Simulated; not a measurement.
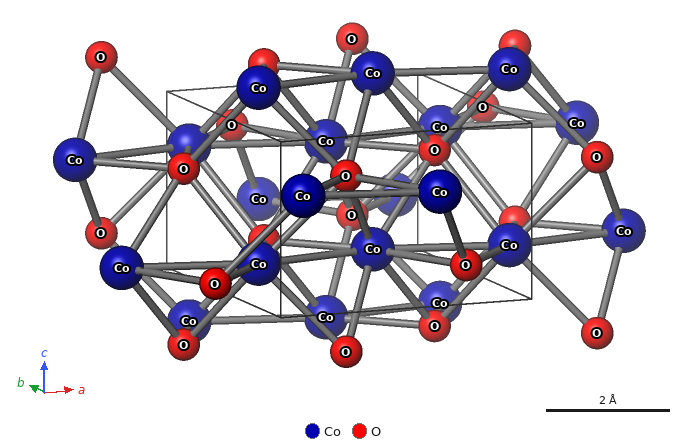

Ball-and-stick representation of a periodic structure, projected slightly off an axis. Lines trace the edges of the simulation cell. Bonds that leave the box are completed with the atoms at their other ends.

```yaml
crystal:
  lattice:
    - [4.40839, 0.00000, 0.00000]
    - [0.00000, 4.89362, 0.00000]
    - [0.00000, 0.00000, 2.90932]
  atoms:
    - { symbol: Co, position: [0.00200, 0.20030, 0.25000] }
    - { symbol: Co, position: [0.99800, 0.79970, 0.75000] }
    - { symbol: Co, position: [0.49800, 0.70030, 0.75000] }
    - { symbol: Co, position: [0.50200, 0.29970, 0.25000] }
    - { symbol: O, position: [0.19960, 0.58670, 0.25060] }
    - { symbol: O, position: [0.80040, 0.41330, 0.75060] }
    - { symbol: O, position: [0.30040, 0.08670, 0.75060] }
    - { symbol: O, position: [0.69960, 0.91330, 0.25060] }
```

Electronic-structure method: DFT, PAW plane waves, r2SCAN. Parameters: a kinetic-energy cutoff of 500 eV, a 7×6×10 grid in reciprocal space, Fermi-Dirac smearing of 0.1 eV, no spin polarisation (a spin-restricted run, not always the ground state). The pressure of the cell is 26 GPa.

Q: Predict the Bader charges.

A: Co +1.04 e; O -1.04 e.

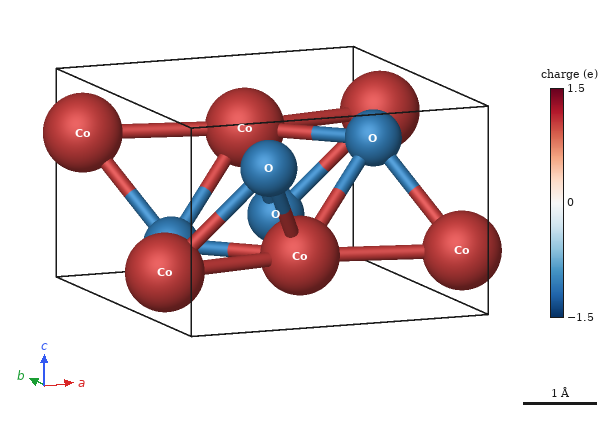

The atoms coloured by those charges.

Origin: a generated cell, made by putting these elements into a known structure type (the compound may or may not exist in this form); unrelaxed. The program was used for an electronic-structure calculation on it.

At this level of theory the cell isn't at rest (compressed, at 26 GPa and force components up to 1.4 eV/Å), so its distances can differ from those at equilibrium, the more so the softer the solid.

The run behind this (8 atoms in its input) needed 3.7 min on one thread (processor not recorded). The program was a development build.
